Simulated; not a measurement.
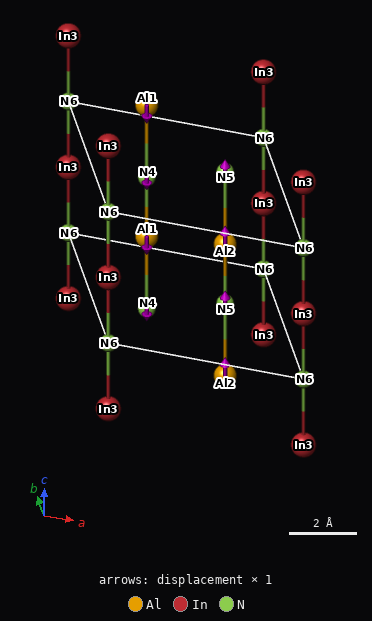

This is a relaxation of solid Al2InN3 (a generated structure, set up in P-3m1) (coarse preliminary run). The starting structure is drawn; purple arrows show the displacements (the part carried along by the change of the cell is left out), at their true length.

Style: ball-and-stick. Shown: the cell of the calculation, from a free direction.

Theory: DFT PBE, scalar-relativistic, plane waves, PAW. (plane-wave cutoff 420 eV; k-point mesh 3 × 3 × 4; occupations gaussian; smearing width 0.1 eV; collinear spin; cell and atoms relaxed; force threshold 0.04 eV/Å; at most 70 steps)

### Atoms of which element are displaced furthest, and by how much?

Aluminium: up to 0.67 Å, against 0.46 Å for nitrogen.

### What happened in the run?

Over 12 accepted moves (14 points after the start) the energy falls by 8.781 eV per cell of the calculation. The largest force component goes from 1.4 to 0.0058 eV/Å. The pressure goes from −13.35 to 0.00 GPa. At 2 points the geometry stayed and the basis and grid were re-selected for the new cell (energy shift of 20.1 meV per cell of the calculation at most each time). The largest moves relative to the cell, 0.67 Å, are those of Al1 and Al2. Al2 goes along +c. By element the largest moves are Al 0.67 Å, N 0.46 Å. In stays in place. Cell: a = b 6.170 → 4.777 Å (−22.6 %), c 4.689 → 3.758 Å (−19.8 %). Volume −51.9 %. Near-neighbour distances that change, for instance: Al1–N4 2.583 → 1.860 Å, In3–N6 2.344 → 1.879 Å, Al1–N4 (another image) 2.106 → 1.898 Å. The space group stays P-3m1 (No. 164). The program noted that the starting moments weren't kept. Cost: 2.2 min on 1 thread of AMD EPYC (Zen 3), on a shared host, peak memory 0.48 GiB.
